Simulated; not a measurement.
## Electronic structure of SiC$_{7}$ in real space

Input file:

```
crystal:
  lattice:
    - [-3.84901, -3.848853, 6.3e-05]
    - [0.021765, 3.827025, 3.798644]
    - [-3.803535, 3.803444, -3.796828]
  atoms:
    - { symbol: C, position: [0.5229393426, 0.9795328401, 0.0170386547] }
    - { symbol: C, position: [0.9572953059, 0.9795819781, 0.0170125252] }
    - { symbol: C, position: [0.836009003, 0.1714390329, 0.6684467953] }
    - { symbol: C, position: [0.6828755881, 0.3404637884, 0.333053862] }
    - { symbol: C, position: [0.1581592635, 0.3404484618, 0.3330460357] }
    - { symbol: C, position: [0.0008388926, 0.5011390731, 0.9914427621] }
    - { symbol: C, position: [0.8484242685, 0.6707995936, 0.6575786377] }
    - { symbol: C, position: [0.3229094804, 0.6707791415, 0.6575682595] }
    - { symbol: C, position: [0.668474148, 0.8363891199, 0.3581462127] }
    - { symbol: C, position: [0.1603506401, 0.8201254277, 0.32225175] }
    - { symbol: C, position: [0.8305949362, 0.1605619822, 0.9188480274] }
    - { symbol: C, position: [0.705089714, 0.3508590108, 0.5721476839] }
    - { symbol: C, position: [0.1463263027, 0.3508376422, 0.5721442317] }
    - { symbol: C, position: [0.5077598661, 0.5149658358, 0.2859637826] }
    - { symbol: C, position: [0.0016653995, 0.5027577903, 0.233529132] }
    - { symbol: C, position: [0.3117214762, 0.6685063702, 0.899569576] }
    - { symbol: C, position: [0.8573396892, 0.6685625299, 0.8995929777] }
    - { symbol: C, position: [0.6711123566, 0.8416440129, 0.5890270823] }
    - { symbol: C, position: [0.1544349399, 0.8082881968, 0.5555464824] }
    - { symbol: C, position: [0.5087003415, 0.9922609271, 0.2573796569] }
    - { symbol: C, position: [0.9841728448, 0.9922678205, 0.2573651632] }
    - { symbol: Si, position: [0.3368109064, 0.1730343916, 0.6330571604] }
    - { symbol: Si, position: [0.5194265882, 0.5383222157, 0.0131348141] }
    - { symbol: Si, position: [0.3084779687, 0.1162448158, 0.9443236782] }
basis:
  ecutwfc: 420
kpoints:
  mp_grid: { grid: [5, 5, 4] }
hamiltonian:
  xc: pbe
scf:
  occupations: { method: gaussian, width: 0.02 }
  n_extra_bands: 12
output:
  forces: true
  stress: true
  eigenvalues: true
  populations: true
  dos:
    method: { smearing: { sigma: 0.1, scheme: gaussian } }
    projected: true
    de: 0.02
  write_density: true
  write_potential: true
  elf: true
  volumetric_format: npy
```

Launched as:

```sh
dft run input.yaml --threads 4 --pin off --max-ram 9216MiB --backend cpu --events-out ev --progress --plain --runs-dir out
```

Below, planes, directions and counts refer to the conventional cell (a = 9.31 Å, b = 5.44 Å, c = 6.58 Å, α = 90.00°, β = 90.09°, γ = 90.00°).

Space group Cm (the run itself found P1); a generated structure, not necessarily the stable one.

Computed with an electronic-structure code, DFT PBE, scalar-relativistic, plane waves, PAW.

The density is the valence pseudo-density of a PAW calculation; it isn't the true density close to the nuclei.

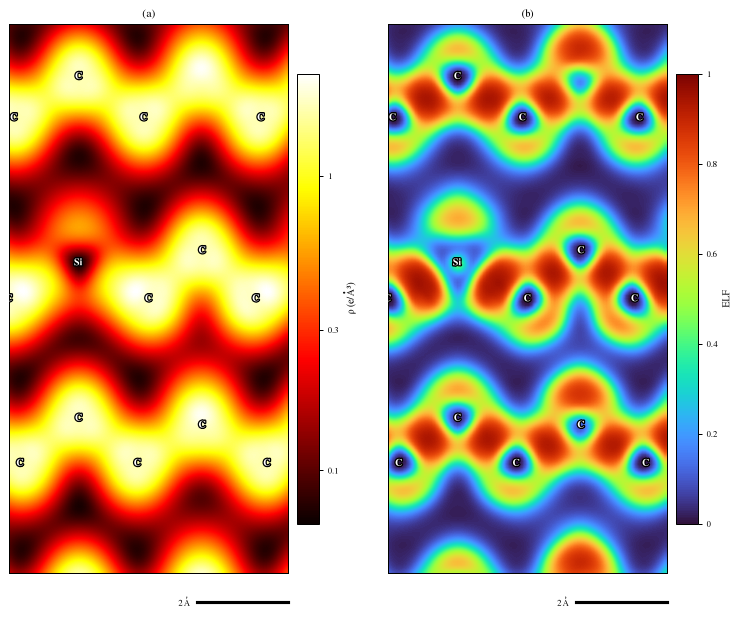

Figure 1. (a) valence pseudo-density; (b) ELF on the (101̄) plane of the conventional cell.

Question: What does the map show?

Answer:
- Atoms in the plane: C and Si.
- Atoms just off the plane (C, 0.3 Å away) can leave unmarked features too.
- Si–C (1.73 Å): the density is about 1.2 e/Å³ at the midpoint; the ELF peaks at about 0.95 between the atoms (localised, covalent bonding).
- C–C (1.59 Å): ρ is about 1.5 e/Å³ halfway; the ELF peaks at about 0.95 between the atoms; a covalent bond.
- C–C (1.63 Å): ρ at the midpoint is about 1.4 e/Å³; the ELF peaks at about 0.95 between the atoms (localised, covalent bonding).
- C–C (1.67 Å): ρ is about 1.2 e/Å³ halfway; the ELF peaks at about 0.95 between the atoms, as expected for localised, covalent bonding.
- Between the atoms the lowest density in this plane is 0.07 e/Å³.

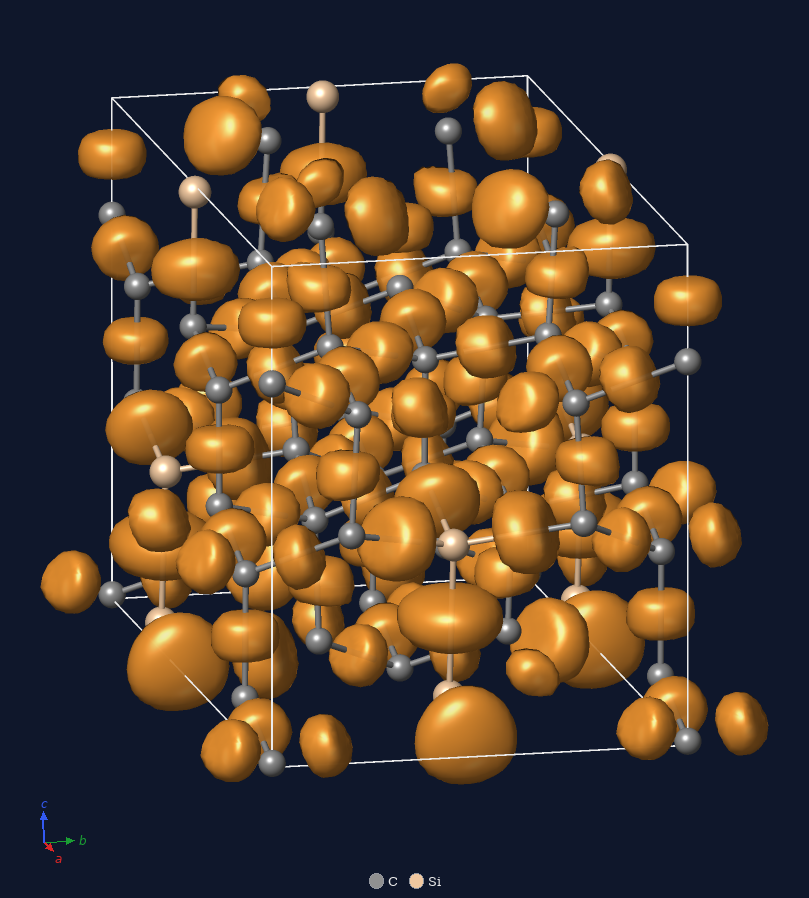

Figure 2. Isosurface of the electron localisation function at 0.8 (orange), seen slightly off an axis. Core shells and regions of very low density are left out. Sticks mark near contacts.

Question: What do the ELF domains correspond to?

Answer: The ELF exceeds this value in 76 regions between bonded C–C atoms (shared pairs), 16 regions between bonded C–Si atoms (shared pairs) and four regions between bonded Si–Si atoms (shared pairs), counted in one cell of 48 atoms. Regions shared between cells count once. Profiles from the grid: C–C (1.52 Å): the ELF peaks at about 0.95 between the atoms: a covalent bond.

Question: Metal or insulator at this level of theory?

Answer: It is gapped, with a Kohn–Sham gap of 1.2 eV on the k-point mesh, an upper bound to the gap of this method.

Timing: the PBE single point behind this (24 atoms in its input) took 9.8 s on 4 threads of Intel Xeon 6975P-C (Granite Rapids), with a peak memory of 0.81 GiB. The host was shared, and the program was a development build.
